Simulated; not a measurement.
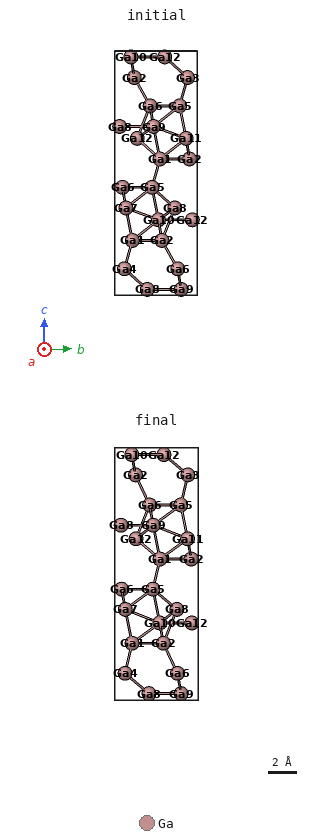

The structure of crystalline Ga (built on the alpha-boron_166 type) (coarse preliminary run) before (top) and after (bottom) a relaxation, at one scale.

The picture is a ball-and-stick view of the conventional cell (3 times the calculation's cell), seen along the a axis. Lengths and directions refer to the drawn axes.

Case: alpha-boron type (R-3m, No. 166).

Theory: DFT r2SCAN, scalar-relativistic, plane waves, PAW. (plane-wave cutoff 500 eV; k-point mesh 3 × 3 × 3; occupations gaussian; smearing width 0.1 eV; no spin polarisation; cell and atoms relaxed; force threshold 0.04 eV/Å; at most 70 steps)

> What changed between the two?

The largest moves relative to the cell, 0.11 Å, are those of Ga7, Ga8, Ga9, Ga10, Ga11 and Ga12. Ga10 goes along [−3 3 −1]. The volume changes by +5.7 %, with a = b 6.922 → 7.000 Å (+1.1 %), c 17.707 → 18.298 Å (+3.3 %). Some distances before and after: Ga7–Ga11 2.512 → 2.677 Å, Ga1–Ga2 2.468 → 2.617 Å, Ga10–Ga11 2.834 → 2.687 Å, Ga1–Ga7 2.534 → 2.639 Å. Among the angles between lasting bonds that change: Ga4–Ga1–Ga7 129.2° → 133.2°, Ga11–Ga1–Ga12 107.0° → 110.6°, Ga2–Ga1–Ga4 115.0° → 111.5°. The space group stays R-3m (No. 166). The energy falls by 74.3 meV per atom in 3 accepted moves (5 points after the start). The largest force component goes from 1.5 to 0.0041 eV/Å. The pressure goes from 6.59 to 0.00 GPa. The line search rejected the trial step at point 3 of the run, counted from 0. The SCF was repeated once at an unchanged geometry on a basis and grid sized afresh for the cell, which shifted the energy by 0.6 meV per atom at most.

Timing: the r2SCAN cell relaxation behind this (12 atoms in its input) took 38 s on 4 threads (processor not recorded). The program was a development build.
